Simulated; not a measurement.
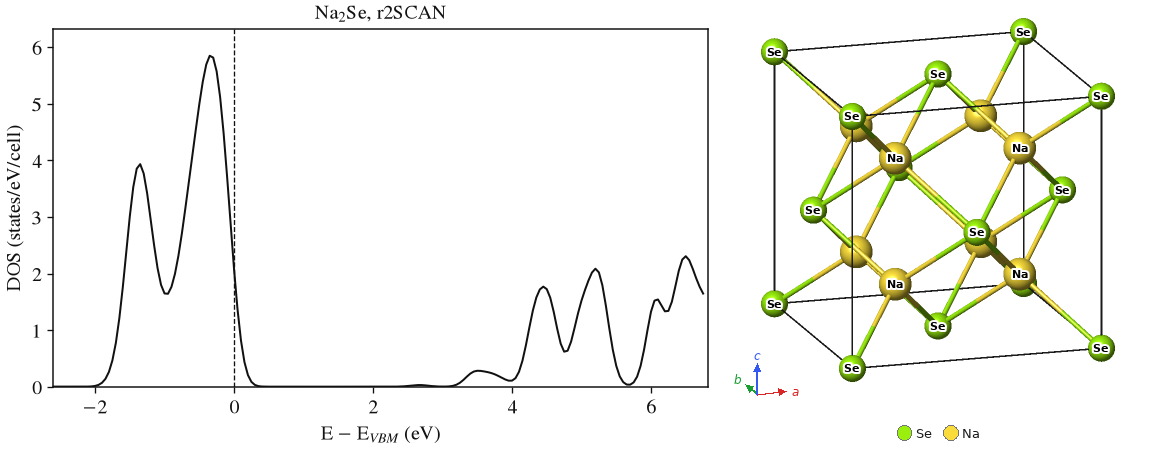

Density of states, beside the structure. Energies are counted from the top of the valence band. The curve is built from the levels of the k mesh with Gaussians 0.3 eV wide, which also blur the band edges.

Calculation on Na₂Se, space group Fm-3m, 3 atoms in the cell, antifluorite type.

Method: DFT, r2SCAN, plane waves, PAW, no spin polarisation, 6×6×6 k mesh.

> Metal or insulator, going by the density of states?

There is a gap; over the k points computed it is 2.67 eV (direct among those points).

> Where is the tallest peak of the filled states in the window?

Within the window shown, the tallest peak of the filled states lies 0.3 eV under the valence-band top, at about 5.8 states per eV and cell.

Time and hardware: the r2SCAN single point behind this (3 atoms in its input) took 3.4 s of wall time on 2 threads (processor not recorded). The program was a development build.
